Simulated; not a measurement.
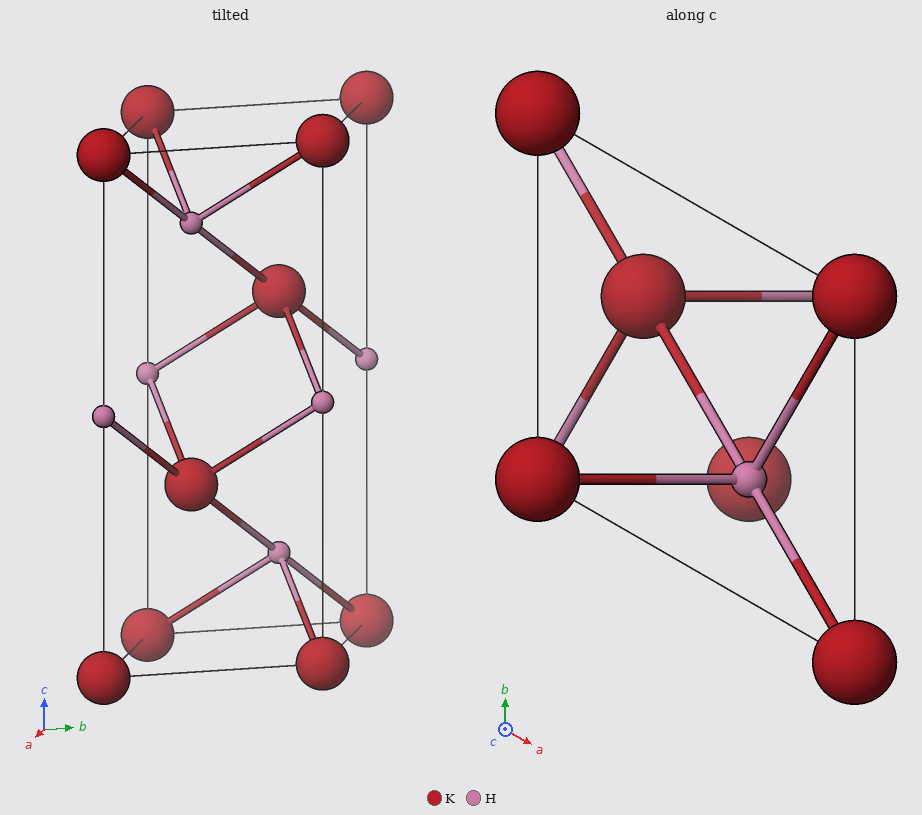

This ball-and-stick model is shown slightly off an axis and along the c axis. The wireframe shows the conventional unit cell.

KH, space group R-3m (No. 166), a = 4.161 Å, b = 4.161 Å, c = 9.563 Å, α = 90.00°, β = 90.00°, γ = 120.00°. The structure was taken from a structure type filled with these elements by a generator (whether the compound takes this form wasn't checked). The cell was then strained or its atoms displaced on purpose. It was the input of a calculation with the program.

This one geometry was computed with an electronic-structure code (DFT, plane waves, PAW) at three levels of theory: r2SCAN, PBE and HSE06. It was relaxed with r2SCAN and then strained.

How does the band gap change with the level of theory?

PBE: a gap of 3.23 eV, indirect; r2SCAN: a gap of 3.68 eV, indirect; HSE06: a gap of 4.26 eV, indirect.

Collect the results in a table.

| level | cutoff (eV) | k-mesh of the run's cell | gap (eV) | pressure (GPa) |
| --- | --- | --- | --- | --- |
| r2SCAN | 500 | 8×8×8 | 3.68 | -0.7 |
| PBE | 420 | 8×8×8 | 3.23 | -0.5 |
| HSE06 | 420 | 6×6×6 | 4.26 | -0.6 |

Gaps are taken on the k-mesh or band path of each run.

Wall-clock times with 2 atoms in the input: PBE single point, 0.75 s; r2SCAN single point, 1.5 s; HSE06 single point, 19 s. They ran on 4 threads (processor not recorded). Launch command: `dft run input.yaml --threads 4 --pin off --max-ram 3686MiB --backend cpu --events-out ev --progress --plain --runs-dir out`. Each time covers all that its run computed. The program was a development build.
